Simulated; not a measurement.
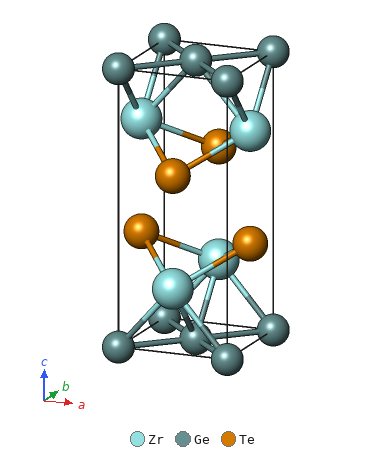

The crystal in a ball-and-stick representation, seen slightly off an axis. The parallelepiped is the simulation cell.

```xyz
6
Lattice="3.8145 0.0000 0.0000 0.0000 3.8145 0.0000 0.0000 0.0000 9.3373" Properties=species:S:1:pos:R:3 pbc="T T T"
Zr    1.9072    3.8145    2.1631
Zr    0.0000    1.9072    7.1742
Ge    3.8145    0.0000    0.0000
Ge    1.9072    1.9072    0.0000
Te    1.9072    3.8145    5.9467
Te    3.8145    1.9072    3.3906
```

All computed values are from DFT PBE, scalar-relativistic, plane waves, PAW. Settings: a 420 eV plane-wave basis, 8×8×4 k-mesh, Gaussian smearing of 0.05 eV, no spin polarisation.

Question: How are the electrons shared out in a Bader analysis?

Answer: Zr +1.46 e; Ge -0.58 e; Te -0.88 e.

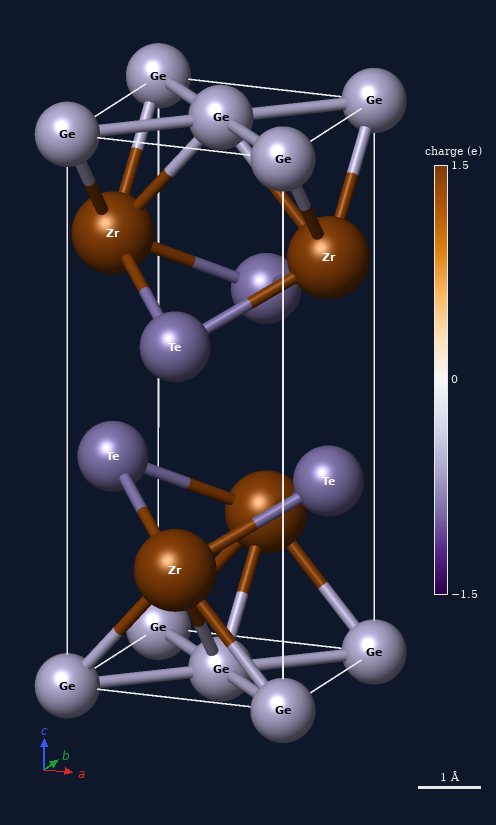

The atoms coloured by those charges.

The structure was taken from a structure type known for this compound. Earlier steps of the study, as a rule a relaxation of our own, may have changed the cell and positions, so they can lie some per cent off the listed ones. It went into a calculation with the program.

The PBE single point behind this (6 atoms in its input) took 14 s on 4 threads of AMD EPYC 9R45 (Zen 5), with a peak memory of 1 GiB. Launch command: `dft run input.yaml --threads 4 --pin off --max-ram 7168MiB --backend cpu --events-out ev --progress --plain --runs-dir out`. The host was shared with other jobs. The program was a development build.
